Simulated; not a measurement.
**Two runs on GdAl3Pd2**

System: GdAl3Pd2 (6 atoms in the cell).
Method of the first run: DFT with PBE, PAW plane waves, spin-polarised.

The structure is a deliberately distorted cell. Text and figures count atoms from 1; the logs count them from 0 in places.

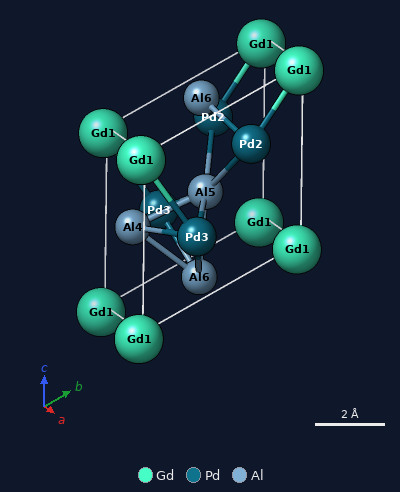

**Figure 1.** The structure (ball-and-stick view of the cell of the calculation, set on other vectors, seen slightly off an axis; atoms are numbered from 1 in the order of the input).

### Input, the first run
```yaml
crystal:
  lattice:
    - [5.353227, 0.12617, -0.126158]
    - [-2.567347, 4.664532, 0.06902]
    - [-0.098123, 0.005335, 4.35476]
  atoms:
    - { symbol: Gd, position: [0.021101, 0.973002, 0.011276] }
    - { symbol: Pd, position: [0.281159, 0.673292, 0.009647] }
    - { symbol: Pd, position: [0.62529, 0.330917, 0.025708] }
    - { symbol: Al, position: [0.512751, 0.051855, 0.489501] }
    - { symbol: Al, position: [0.543027, 0.509071, 0.501066] }
    - { symbol: Al, position: [0.002101, 0.47656, 0.503091] }
kpoints:
  mp_grid: { grid: [4, 4, 4], shift: [0.0, 0.5, 0.5] }
magnetization:
  spin_polarized: true
scf:
  occupations: { method: fermi_dirac, width: 0.0538 }
  lower_state_search: "off"
  max_iter: 200
hamiltonian:
  pseudopotentials: { kind: paw }
  xc: pbe
basis:
  ecutwfc: 420
  fft_grid_basis: typed
output:
  forces: true
  stress: true
  eigenvalues: true
  bader: true
  populations: true
  elf: true
  write_potential: true
  volumetric_format: npy
  dos:
    e_range: [-12, 8]
    de: 0.05
    projected: { site_lists: { Al: [Al], Gd: [Gd], Pd: [Pd] } }
checkpoint:
  read: saved_state
```

Hardware: 1 thread of an x86-64 CPU, shared host.

### Output, shortened to warnings, some set-up lines, iterations and results (the first run)
```
Warning: checkpoint.read: basis.xc_grid differs: saved 1, current 2 (points along each axis for each point of the dense box; where the key is left out runs that use forces, runs that use the stress, dielectric runs by a finite field, finite-displacement phonons, runs of phonons.displacement_patterns under a GGA or a meta-GGA, phonons by method: dfpt, dielectric runs by the response, runs on …
Basis set: ecut = 420 eV, 2149 PW (Γ), exchange–correlation on 72×72×60 points (8 copies of the dense FFT grid, shifted against one another)
Symmetry: 1 space group operations
k-points: 32 of 64 (time reversal used)
Initial density: read from a saved state, or passed on in memory by an earlier SCF of this step, an earlier step, the calling program or the single point that the run made first
[...]
SCF iter   1: F=—  HF=-24893.949491 eV  |F-HF|=—  |Δ(HF+E_count)|=         —  Δρ=1.10e-3 (↑1.10e-3 ↓1.10e-3)  dr2=6.64e-4  dr2_m=8.98e-5  M=7.034 μB ∫|m|=7.158 μB  β_m=0.30  …
SCF iter   2: F=—  HF=-24893.951877 eV  |F-HF|=—  |Δ(HF+E_count)|=   2.39e-3  Δρ=7.83e-4 (↑7.83e-4 ↓7.76e-4)  dr2=2.92e-4  dr2_m=4.52e-5  M=7.034 μB ∫|m|=7.158 μB  β_m=0.59  …
SCF iter   3: F=—  HF=-24893.954306 eV  |F-HF|=—  |Δ(HF+E_count)|=   2.43e-3  Δρ=1.49e-4 (↑1.49e-4 ↓1.48e-4)  dr2=5.58e-5  dr2_m=1.53e-6  M=7.034 μB ∫|m|=7.158 μB  β_m=0.57  …
SCF iter   4: F=—  HF=-24893.954373 eV  |F-HF|=—  |Δ(HF+E_count)|=   6.72e-5  Δρ=3.75e-5 (↑3.48e-5 ↓3.75e-5)  dr2=5.86e-6  dr2_m=1.49e-7  M=7.034 μB ∫|m|=7.157 μB  β_m=0.65  …
SCF iter   5: F=—  HF=-24893.954374 eV  |F-HF|=—  |Δ(HF+E_count)|=   5.39e-7  Δρ=3.92e-5 (↑2.31e-5 ↓3.92e-5)  dr2=3.89e-6  dr2_m=1.87e-7  M=7.034 μB ∫|m|=7.158 μB  β_m=0.59  …
SCF iter   6: F=—  HF=-24893.954374 eV  |F-HF|=—  |Δ(HF+E_count)|=   7.21e-8  Δρ=1.20e-5 (↑7.54e-6 ↓1.20e-5)  dr2=4.93e-7  dr2_m=1.15e-8  M=7.034 μB ∫|m|=7.158 μB  β_m=0.75  …
SCF iter   7: F=-24893.954374 eV  HF=-24893.954374 eV  |F-HF|=2.23e-8  |Δ(HF+E_count)|=   2.67e-8  Δρ=2.36e-6 (↑2.30e-6 ↓2.36e-6)  dr2=3.55e-8  dr2_m=1.35e-10  M=7.034 μB …
SCF 1 converged in 7 iterations: F = -24893.954374 eV  dr2 = 3.55e-8
SCF converged after 7 iterations
Magnetization: 7.0339 μB (35.0169 up, 27.9831 down)
Absolute magnetization: 7.1593 μB (∫|ρ↑−ρ↓|, with the PAW one-centre terms)
Spin contamination: 0.0789 ħ² per cell (⟨S²⟩ above its minimum at these occupations)
Per-site moments (μB) at R_I (Å): [(6.867758087995038, 1.0549600137229316), (0.003934158612403102, 1.0549600137229316), (-0.006737816062480828, 0.9924504564003025), (-0.007826480669704799, 0.9758939633028726), (-0.0074280656145043825, 0.9758939633028726), (-0.00923903592832293, 1.0490047141230519)]
Free energy (F): -24893.954374 eV
Harris-Foulkes:  -24893.954374 eV  (|F-HF|=2.23e-8)
Internal energy: -24893.926415 eV  (E = F + TS)
E sigma→0 (E₀):  -24893.940394 eV
Entropy (-TS):   -0.027959 eV (-4.660 meV/atom)
Fermi energy:    12.646915 eV
--- Per-component energies (eV) ---
  E_band       = -519.996921
  E_kinetic    = 1504.750251
  E_local      = -8234.574158  (includes V_loc(G=0)·N_el)
  E_nonlocal   = 753.322159
  E_hartree    = 3499.624441
  E_xc         = -692.982243
  E_vxc        = -767.222188  (∫ρ·V_xc dr)
  E_paw        = -15353.049580  (= ΣΔE_a)
  E_vpaw       = -775.521017  (= ΣTr[D̂ρ^β])
  E_aug_tail   = 0.000389  (compensation charges beyond the density's cutoff)
  E_ewald      = -6371.017675
  E_smearing   = -0.027959  (= −TS)
  E_closure    = -0.000000  (closes the sum)
  Σ components = -24893.954374   (vs F -24893.954374, Δ=0.00e0)
--- Forces (eV/Å), atoms counted from 1 ---
  atom   1  Gd    -2.68993083     1.18590839    -0.21265240
  atom   2  Pd     2.17921890    -0.63962087    -0.05820098
  atom   3  Pd     1.17612170     0.21234089    -1.27771938
  atom   4  Al     0.89786222    -3.40971426     1.02908037
  atom   5  Al    -2.45510231     2.24057158     0.41836578
  atom   6  Al     0.89176040     0.41051660     0.10113274
  max |Σ_I F_I| component: 6.99e-5 eV/Å
--- Stress (GPa, compression-positive) ---
        8.312539      -4.351819       1.464471
       -4.351819       5.764184      -0.523372
        1.464471      -0.523372      -0.847192
  P = ⅓ Tr σ = 4.4098 GPa (44.098 kbar)
--- Löwdin populations: 6 sites ---
  site symbol       q [e]    m [muB]
     0     Gd     17.7461     7.0826
     1     Pd     17.2747     0.0103
     2     Pd     17.3083    -0.0016
     3     Al      3.4397    -0.0187
     4     Al      3.4422    -0.0211
     5     Al      3.4171    -0.0168
  spilling = 0.005903 (of n_electrons = 63.000000)
--- Bader charges: 6 sites ---
  site symbol  charge [e]  shift [e]    m [muB]
     0     Gd      1.4508     0.0001     7.0138
     1     Pd     -1.5437     0.0020     0.0271
     2     Pd     -2.4241     0.0007     0.0099
     3     Al      0.8016     0.0124    -0.0074
     4     Al      0.8127     0.0016    -0.0046
[...]
```

The second run used a changed input.

### The two runs side by side

| quantity | the first run | the second run |
| --- | --- | --- |
| outcome | converged | converged |
| free energy per atom (eV) | −4148.9924 | −4147.7496 |
| energy per atom, smearing taken to zero (eV) | −4148.9901 | −4147.7319 |
| net moment of the cell (μB) | 7.03 | – |
| absolute moment of the cell (μB) | 7.16 | – |
| pressure (GPa) | 4.41 | 4.31 |
| largest force (eV/Å) | 3.673 | 3.588 |
| irreducible k-points | 32 | 32 |
| plane waves at Γ | 2149 | 2149 |
| wall time (shared host) | 2.3 min | 2.5 min |

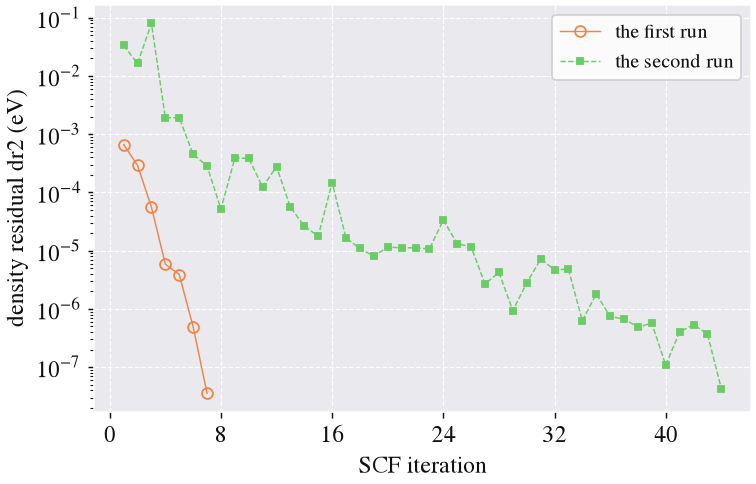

**Figure 2.** Convergence of the two runs: density residual dr2 against the SCF iteration. The first run takes 7 iterations in all, and the second run takes 44.

Which change of the input explains these differences?

The change (lines with − go, lines with + come):
```diff
-  spin_polarized: true
+  spin_polarized: false
```

With the same functional and potentials, the second run lies 1242.8 meV per atom higher. The largest force goes from 3.673 to 3.588 eV/Å.

### Output, shortened to warnings, some set-up lines, iterations and results (the second run)
```
Warning: checkpoint.read: basis.xc_grid differs: saved 1, current 2 (points along each axis for each point of the dense box; where the key is left out runs that use forces, runs that use the stress, dielectric runs by a finite field, finite-displacement phonons, runs of phonons.displacement_patterns under a GGA or a meta-GGA, phonons by method: dfpt, dielectric runs by the response, runs on …
Basis set: ecut = 420 eV, 2149 PW (Γ), exchange–correlation on 72×72×60 points (8 copies of the dense FFT grid, shifted against one another)
Symmetry: 1 space group operations
k-points: 32 of 64 (time reversal used)
Initial density: read from a saved state, or passed on in memory by an earlier SCF of this step, an earlier step, the calling program or the single point that the run made first
[...]
SCF iter   1: F=—  HF=-24886.301587 eV  |F-HF|=—  |Δ(HF+E_count)|=         —  Δρ=1.33e-2  dr2=3.34e-2  ethr=8.82e-5  ⟨swp⟩=1.1  Hψ=6634  notcnv=0
SCF iter   2: F=—  HF=-24886.449442 eV  |F-HF|=—  |Δ(HF+E_count)|=   1.48e-1  Δρ=9.08e-3  dr2=1.64e-2  ethr=5.30e-5  ⟨swp⟩=2.0  Hψ=1638  notcnv=0
SCF iter   3: F=—  HF=-24886.482702 eV  |F-HF|=—  |Δ(HF+E_count)|=   3.33e-2  Δρ=1.64e-2  dr2=7.98e-2  ethr=2.60e-5  ⟨swp⟩=1.3  Hψ=1225  notcnv=0  recentre
SCF iter   4: F=—  HF=-24886.485921 eV  |F-HF|=—  |Δ(HF+E_count)|=   3.22e-3  Δρ=3.61e-3  dr2=1.92e-3  ethr=2.60e-5  ⟨swp⟩=1.0  Hψ=1216  notcnv=0
SCF iter   5: F=—  HF=-24886.493406 eV  |F-HF|=—  |Δ(HF+E_count)|=   7.49e-3  Δρ=2.81e-3  dr2=1.92e-3  ethr=3.05e-6  ⟨swp⟩=1.0  Hψ=1216  notcnv=0
[... 35 lines ...]
SCF iter  41: F=—  HF=-24886.497869 eV  |F-HF|=—  |Δ(HF+E_count)|=   4.50e-7  Δρ=3.64e-5  dr2=4.02e-7  ethr=1.59e-10  ⟨swp⟩=9.0  Hψ=8574  notcnv=0  recentre
SCF iter  42: F=—  HF=-24886.497869 eV  |F-HF|=—  |Δ(HF+E_count)|=   2.68e-8  Δρ=4.15e-5  dr2=5.36e-7  ethr=1.72e-10  ⟨swp⟩=2.0  Hψ=1961  notcnv=0
SCF iter  43: F=—  HF=-24886.497869 eV  |F-HF|=—  |Δ(HF+E_count)|=   1.37e-7  Δρ=3.40e-5  dr2=3.73e-7  ethr=1.72e-10  ⟨swp⟩=2.0  Hψ=1990  notcnv=0
SCF iter  44: F=-24886.497869 eV  HF=-24886.497869 eV  |F-HF|=2.73e-8  |Δ(HF+E_count)|=   1.11e-7  Δρ=1.08e-5  dr2=4.26e-8  ethr=1.59e-10  ⟨swp⟩=6.5  Hψ=8408  notcnv=0
SCF 1 converged in 44 iterations: F = -24886.497869 eV  dr2 = 4.26e-8
SCF converged after 44 iterations
Free energy (F): -24886.497869 eV
Harris-Foulkes:  -24886.497869 eV  (|F-HF|=2.73e-8)
Internal energy: -24886.284701 eV  (E = F + TS)
E sigma→0 (E₀):  -24886.391285 eV
Entropy (-TS):   -0.213168 eV (-35.528 meV/atom)
Fermi energy:    12.423327 eV
--- Per-component energies (eV) ---
  E_band       = -487.296724
  E_kinetic    = 1500.976894
  E_local      = -8266.557789  (includes V_loc(G=0)·N_el)
  E_nonlocal   = 771.903041
  E_hartree    = 3525.644346
  E_xc         = -689.498261
  E_vxc        = -762.812700  (∫ρ·V_xc dr)
  E_paw        = -15357.735647  (= ΣΔE_a)
  E_vpaw       = -782.096048  (= ΣTr[D̂ρ^β])
  E_aug_tail   = 0.000389  (compensation charges beyond the density's cutoff)
  E_ewald      = -6371.017675
  E_smearing   = -0.213168  (= −TS)
  E_closure    = 0.000000  (closes the sum)
  Σ components = -24886.497869   (vs F -24886.497869, Δ=0.00e0)
--- Forces (eV/Å), atoms counted from 1 ---
  atom   1  Gd    -2.50066882     1.12302506    -0.15959751
  atom   2  Pd     2.08771612    -0.66785860    -0.05461229
  atom   3  Pd     1.13503428     0.25839345    -1.25741578
  atom   4  Al     0.81512144    -3.35082080     0.98912625
  atom   5  Al    -2.41964690     2.20765608     0.39238552
  atom   6  Al     0.88240162     0.42962090     0.09011465
  max |Σ_I F_I| component: 4.23e-5 eV/Å
--- Stress (GPa, compression-positive) ---
        7.188477      -4.110339       1.216668
       -4.110384       6.472755      -0.499710
        1.216866      -0.499678      -0.724025
  P = ⅓ Tr σ = 4.3124 GPa (43.124 kbar)
--- Löwdin populations: 6 sites ---
  site symbol       q [e]
     0     Gd     17.8067
     1     Pd     17.2679
     2     Pd     17.3012
     3     Al      3.4119
     4     Al      3.4242
     5     Al      3.3896
  spilling = 0.006325 (of n_electrons = 63.000000)
--- Bader charges: 6 sites ---
  site symbol  charge [e]  shift [e]
     0     Gd      1.3058     0.0001
     1     Pd     -1.4922     0.0024
     2     Pd     -2.3705     0.0006
     3     Al      0.8125     0.0096
     4     Al      0.8350     0.0018
     5     Al      0.9093     0.0097
  estimated error of the sums over rays = 1.1e-3 e
```

For the second run: The f shell of Gd is treated without spin polarisation, U or localised f states, so volume, moduli and energies can differ much from those of the real material. This electronic state lies 1243 meV per atom above the lowest one found.
